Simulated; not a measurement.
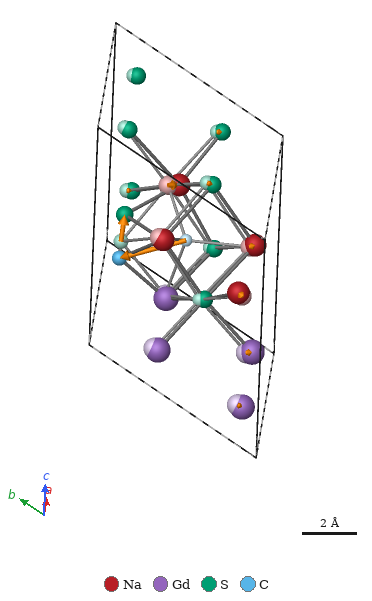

A relaxation of a defect cell of composition Na4Gd4CS8. The starting structure is drawn faded, the final one solid; orange arrows show the displacements, at their true length.

A ball-and-stick model of the cell of the calculation, reduced to other axes (origin shifted), seen from a free direction. Lengths and directions refer to the drawn axes.

Atoms near the defect were shaken at random by about 0.05 Å in each direction, so part of the fall in energy undoes that.

Level of theory: DFT PBE+U, scalar-relativistic, plane waves, PAW. Set-up: plane-wave cutoff 420 eV; k-point mesh 2 × 2 × 2; occupations gaussian; smearing width 0.02 eV; U Gd 4.0 eV; collinear spin; atoms relaxed in a fixed cell; force threshold 0.03 eV/Å; at most 40 steps.

Atoms of which element are displaced furthest, and by how much?

Carbon: up to 2.61 Å, against 1.02 Å for sulfur.

What did the optimiser do to the structure, and how much energy did it gain?

The atom that moves furthest is the C atom (2.61 Å roughly along [−1 3 −2]). Largest moves by element: C 2.61 Å, S 1.02 Å, Na 0.46 Å, Gd 0.23 Å. The cell stays as it was. Some distances before and after: C–Na 2.407 → 5.128 Å, C–Gd 4.793 → 2.451 Å, C–Gd 4.813 → 2.633 Å, C–Na 2.514 → 3.689 Å. New bonds form, among them: C–Gd (4.79 → 2.45 Å), C–Gd (4.81 → 2.63 Å), C–S (2.46 → 1.65 Å). Bonds break, among them: C–Na (2.41 → 5.13 Å), C–Na (2.51 → 3.69 Å), Gd–S (2.78 → 3.64 Å). Among the angles between lasting bonds that change: S–Gd–C 125.4° → 173.7°, S–Gd–C 124.9° → 83.7°, S–Gd–C 59.7° → 100.7°. Over 23 accepted moves (24 points after the start) the energy falls by 2.642 eV per cell of the calculation. Largest force component: 1.8 eV/Å at the start, 0.016 eV/Å at the end. The line search rejected the trial step at point 23 of the run, counted from 0. The run may lie on a higher electronic state than the lowest, so the end point isn't shown to be the ground-state structure.

Limits of the set-up: the k-point mesh is coarse for a cell with partly filled bands; the periodic images lie only 8.1 Å apart, so the values are limited by the cell's size.

The PBE+U relaxation behind this (17 atoms in its input) needed 9.3 min (wall time) on 8 threads of Arm Neoverse V2, with a peak memory of 3 GiB. Launch command: `dft run input.yaml --threads 8 --pin off --max-ram 14336MiB --backend cpu --events-out ev --progress --plain --runs-dir out`. The host was shared, so the time is rough. The program was a development build.
